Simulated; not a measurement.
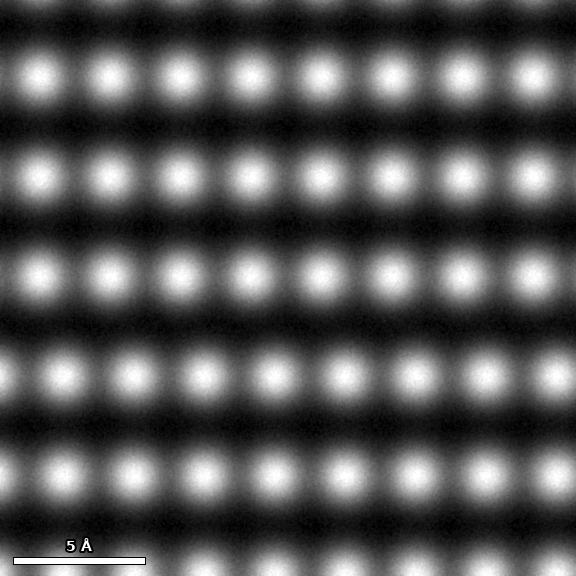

iDPC-like image of Ba (Pm-3m, No. 221) along [110]. Simulated as the projected potential of neutral atoms (B = 0.5 Å²) blurred by a 1.30 Å probe, the thin-sample limit of integrated differential phase contrast. The display is stretched by a gamma of 0.8; percentages refer to the linear signal. Shot noise was added.

One planar defect was built into the perfect crystal by geometry alone, without relaxation. Host structure: coordinates from a relaxation with DFT, PBEsol, plane waves (420 eV) with PAW, scalar-relativistic; the starting structure was generated, so it need not be a known form of this composition.

Where does the periodic pattern break, and how?

A planar fault (a stacking fault) runs horizontally about 12 Å below the top edge. The part above it is shifted along the boundary by 2/3 of the 2.69 Å repeat of the rows (1.8 Å to the right, the same as 0.9 Å to the left); both parts keep the same orientation.

Run time: the PBEsol relaxation behind this needed 3.9 s of wall time on 2 threads (processor not recorded). The program was a development build.
